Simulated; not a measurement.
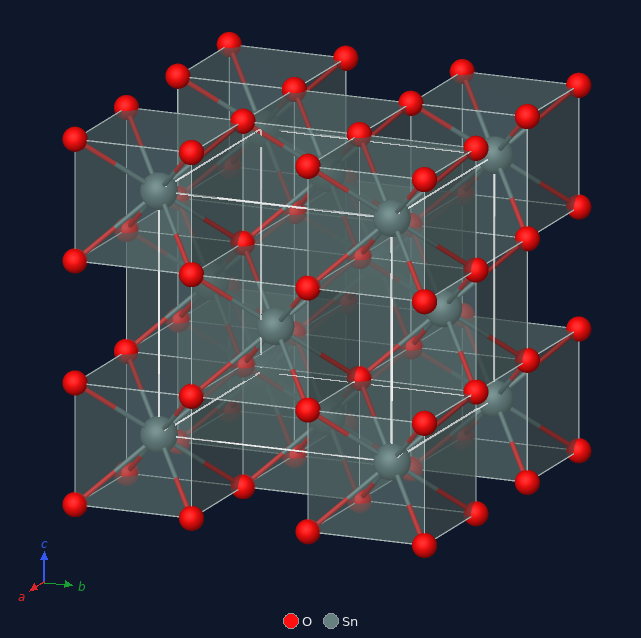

A polyhedral rendering, viewed slightly off an axis. The parallelepiped is the drawn cell (a repeat of the simulation cell). Some neighbours outside the box are added.

SnO2, a = 5.067 Å, b = 5.067 Å, c = 5.067 Å, α = 90.00°, β = 90.00°, γ = 90.85°. Strictly the space group is Immm (No. 71, within 0.01 Å). It is a distorted form of a face-centred cubic structure, space group Fm-3m (No. 225) within 0.25 Å: fluorite (CaF₂ type). Origin of the cell: a structure type filled with these elements by a generator (whether the compound takes this form wasn't checked). The cell was then strained or its atoms displaced on purpose. A calculation with the program used it as input.

This one geometry was computed with an electronic-structure code (DFT, plane waves, PAW) at three levels of theory: r2SCAN, PBE and HSE06. It was relaxed with r2SCAN and then strained.

**Which level gives the highest pressure at this volume, and what does that say about its equilibrium volume?**

Highest: PBE (9.3 GPa), which points to the largest equilibrium volume. Lowest, with the smallest volume: HSE06 (-2.7 GPa). Levels within 0.5 GPa of each other can't be told apart.

**How does the band gap change with the level of theory?**

PBE: a gap of 0.29 eV, indirect; r2SCAN: a gap of 0.84 eV, indirect; HSE06: a gap of 1.69 eV, indirect.

**Collect the results in a table.**

| level | cutoff (eV) | k-mesh of the run's cell | gap (eV) | pressure (GPa) |
| --- | --- | --- | --- | --- |
| r2SCAN | 500 | 8×8×8 | 0.84 | 0.1 |
| PBE | 420 | 8×8×8 | 0.29 | 9.3 |
| HSE06 | 420 | 6×6×6 | 1.69 | -2.7 |

Gaps are taken on the k-mesh, the band path or extra points of each run.

Wall times with 3 atoms in the input: PBE single point, 1 s; r2SCAN single point, 2.5 s; HSE06 single point, 27 s. They ran on 4 threads (processor not recorded). Each time covers all that its run computed. The program was a development build.
